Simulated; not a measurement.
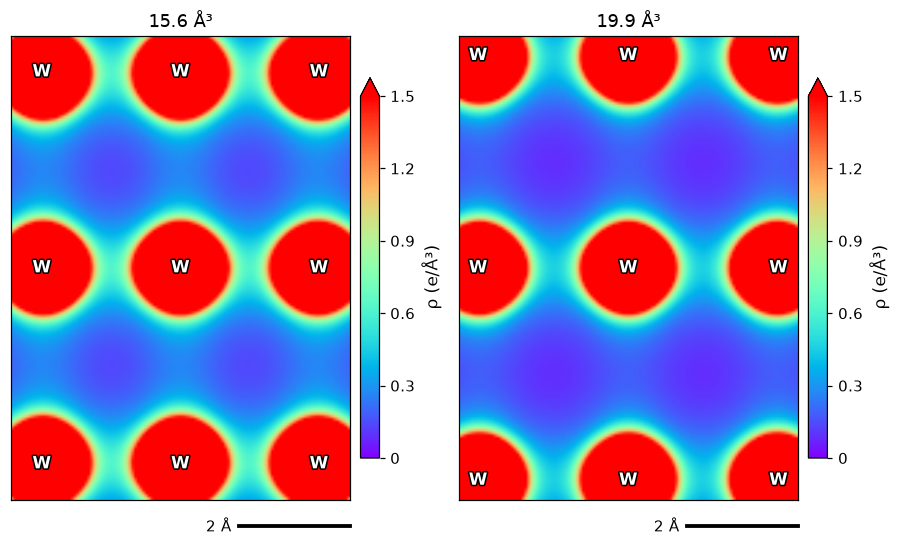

W. The valence charge density (pseudo) of cells scaled evenly to different volumes (given per atom above each panel), on the (011) plane of each (indices in the axes of the cell below), at one length scale and on one colour scale.

A generated structure, not necessarily the stable one.

Theory: DFT, PBEsol, plane waves (420 eV) with PAW, scalar-relativistic.

The largest cell:

```
W
1.0
     2.71017    0.00000    0.00000
     0.00000    2.71017    0.00000
     0.00000    0.00000    2.71017
W
1
Direct
  0.00000 0.00000 0.00000
```

| volume (Å³/atom) | W–W contact in the plane (Å) | ρ at its midpoint (e/Å³) | pressure (GPa) | 
| --- | --- | --- | --- |
| 15.64 | 2.501 | 0.620 | 37.5 | 
| 17.06 | 2.574 | ? | ? | 
| 19.91 | 2.710 | 0.461 | −20.3 | 

Q: Estimate the missing row, and compare with the calculation.

A: Over the known rows ln ρ falls by 1.42 per Å of W–W distance (the line through the two), which gives 0.559 e/Å³ at 2.574 Å; the calculation gives 0.559 e/Å³. For the pressure, a straight line in volume between the neighbouring rows gives 18.3 GPa; the calculation gives 10.0, lower because pressure rises ever faster on compression.

Run times: 3 timed runs behind this (PBEsol equation of state) took 1.1 s of wall time each, on 2 threads of Arm Neoverse V2. The hosts were shared, and the program was a development build.
